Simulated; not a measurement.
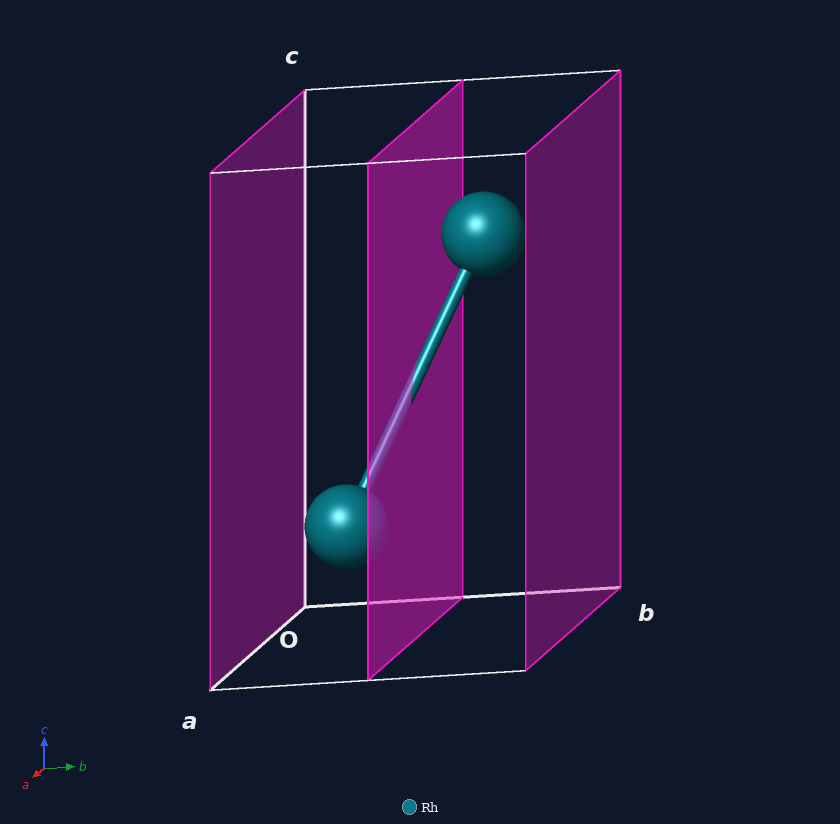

Crystal: Rh, coordinates from a relaxation at fixed volume with DFT HSE06, scalar-relativistic, plane waves, PAW; the starting structure was generated, so it need not be a known form of this composition. Every member of one family of equally spaced planes, hx + ky + lz = a whole number, that cuts the unit cell is shaded (one member passes through the origin O). Symmetry computed with spglib at a tolerance of 0.002 Å; standard conventional cell.

a = 2.660 Å, b = 2.660 Å, c = 4.411 Å, α = 90.00°, β = 90.00°, γ = 120.00°.

### What are the Miller indices?

(0 2 0), in four indices (0 2 −2 0); the opposite sign names the same planes. The member next to the origin meets the axes a never, b at 1/2, c never.

### What is the spacing?

d = 1.152 Å.

### Which atoms of the cell lie in these planes (within 0.03 Å)?

No atom.

### The space group is P6_3/mmc (No. 194). How many reflections hkl are equivalent to this one (itself included), and does it occur?

6 reflections are equivalent in the Laue class 6/mmm. The space group allows the reflection.

Time and hardware: the HSE06 fixed-volume relaxation behind this (2 atoms in its input) took 95 s of wall time on 4 threads (processor not recorded). The program was a development build.
